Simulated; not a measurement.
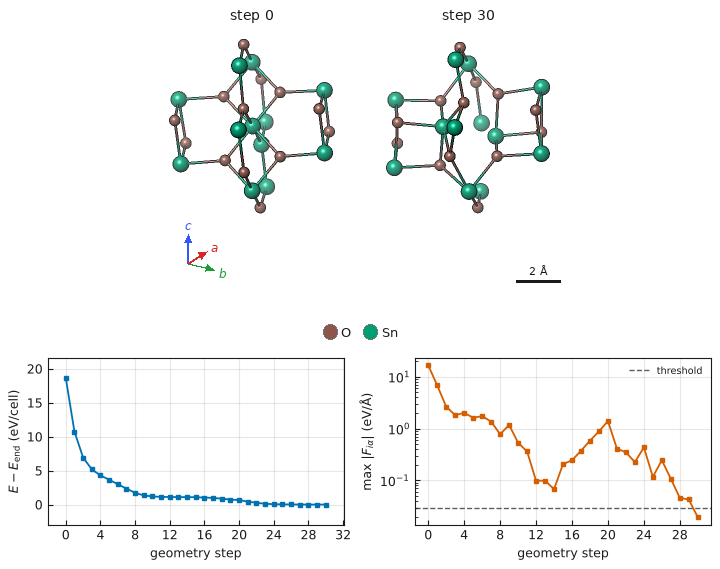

First and last geometry of a relaxation of a defect cell of composition O48Sn24, with the history of the run. A ball-and-stick model of the atoms within 4.2 Å of the atom that moves most (axes of the cell of the calculation (origin shifted)), seen from a free direction.

All numbers below come from DFT, PBEsol, PAW, plane waves. Set-up: plane-wave cutoff 420 eV; k-point mesh 1 × 1 × 1; mesh shifted by (0.25, 0.25, 0.25); collinear spin; atoms relaxed in a fixed cell; force threshold 0.03 eV/Å; at most 80 steps.

Q: Read the history and describe the run.

A: It converged. A Sn atom moves most: 1.42 Å along [0 −3 −1]. By element the largest moves are Sn 1.42 Å, O 1.37 Å. The cell doesn't change. Near-neighbour distances that change, for instance: O–Sn 3.829 → 2.082 Å, O–Sn 3.626 → 2.102 Å, O–Sn 3.396 → 2.142 Å, O–Sn 2.031 → 3.199 Å. New near contacts form: O–Sn (2.90 → 2.05 Å), O–Sn (2.91 → 2.03 Å), O–Sn (3.40 → 2.14 Å), O–Sn (3.63 → 2.10 Å). Near contacts open: O–Sn (2.03 → 3.20 Å), O–Sn (2.08 → 2.82 Å), Sn–Sn (2.03 → 2.98 Å), Sn–Sn (2.06 → 3.07 Å). Among the angles between lasting bonds that change: O–Sn–O 88.9° → 147.3°, Sn–O–Sn 129.0° → 96.9°, Sn–O–Sn 130.2° → 99.1°. Over 30 geometry steps the energy falls by 18.642 eV per cell of the calculation. Largest force component: 17 eV/Å at the start, 0.019 eV/Å at the end. The program noted that the starting moments weren't kept.

Cost: the PBEsol relaxation behind this (72 atoms in its input) took 53 s of wall time on one NVIDIA GB300 GPU, with 8 threads of Arm Neoverse V2. The command was `dft run in.yaml --threads 8 --pin off --max-ram 118750MiB --runs-dir r --events-out ev --progress --plain --backend cuda --devices 0,`. The host was shared with other jobs. The program was a development build.
